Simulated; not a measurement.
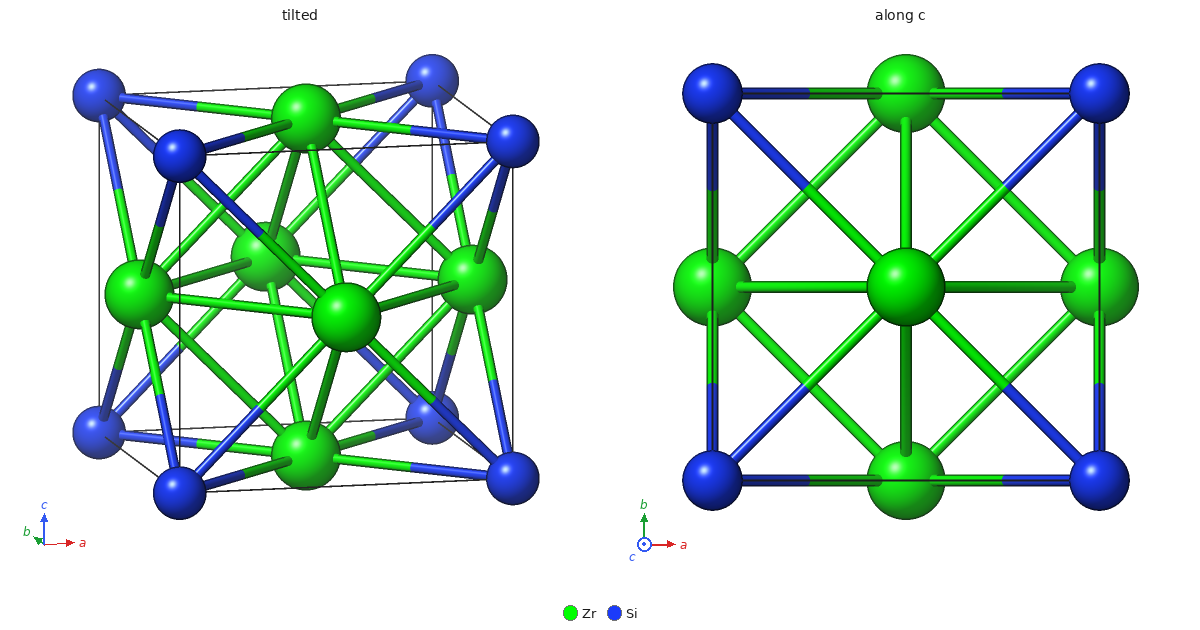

The image is a ball-and-stick drawing of a crystal, viewed slightly off an axis and along the c axis. One conventional unit cell is outlined, and atoms on its boundary appear in each equivalent place.

Zr₃Si, Cu₃Au (L1₂) type, space group Pm-3m (No. 221), a = 4.308 Å, b = 4.308 Å, c = 4.308 Å, α = 90.00°, β = 90.00°, γ = 90.00°. The structure was taken from a structure type filled with these elements by a generator (whether the compound takes this form wasn't checked). Earlier steps of the study, as a rule a relaxation of our own, may have changed the cell and positions, so they can lie some per cent off the listed ones. The program was used for an electronic-structure calculation on it.

This one geometry was computed with an electronic-structure code (DFT, plane waves, PAW) at five levels of theory: r2SCAN, PBE, PBEsol, LDA and PBE with spin-orbit coupling.

Q: Which level gives the highest pressure at this volume, and what does that say about its equilibrium volume?

A: Highest: r2SCAN (-0.3 GPa), PBE (0.0 GPa) and PBE with spin-orbit coupling (0.0 GPa), which points to the largest equilibrium volume. Lowest, with the smallest volume: LDA (-6.8 GPa). Levels within 0.5 GPa of each other can't be told apart.

Q: How does the band gap change with the level of theory?

A: All levels give a metal.

Q: Collect the results in a table.

A:
| level | cutoff (eV) | k-mesh of the run's cell | gap (eV) | pressure (GPa) |
| --- | --- | --- | --- | --- |
| r2SCAN | 500 | 8×8×8 | metal | -0.3 |
| PBE | 420 | 8×8×8 | metal | 0.0 |
| PBEsol | 420 | 8×8×8 | metal | -4.0 |
| LDA | 420 | 8×8×8 | metal | -6.8 |
| PBE with spin-orbit coupling | 420 | 8×8×8 | metal | 0.0 |

Gaps are taken on the k-mesh, the band path or extra points of each run.

Wall-clock times with 4 atoms in the input: LDA single point, 1.4 s; PBEsol single point, 1.5 s; r2SCAN single point, 3.4 s; PBE single point with spin-orbit coupling, 11 s; PBE single point, 14 s. They ran on 2 threads of Intel Xeon Platinum 8488C (Sapphire Rapids). Launch command: `dft run input.yaml --threads 2 --pin off --max-ram 2662MiB --backend cpu --events-out ev --progress --plain --runs-dir out`. The times give a sense of scale, and aren't a controlled comparison. The hosts were shared with other jobs. The program was a development build.
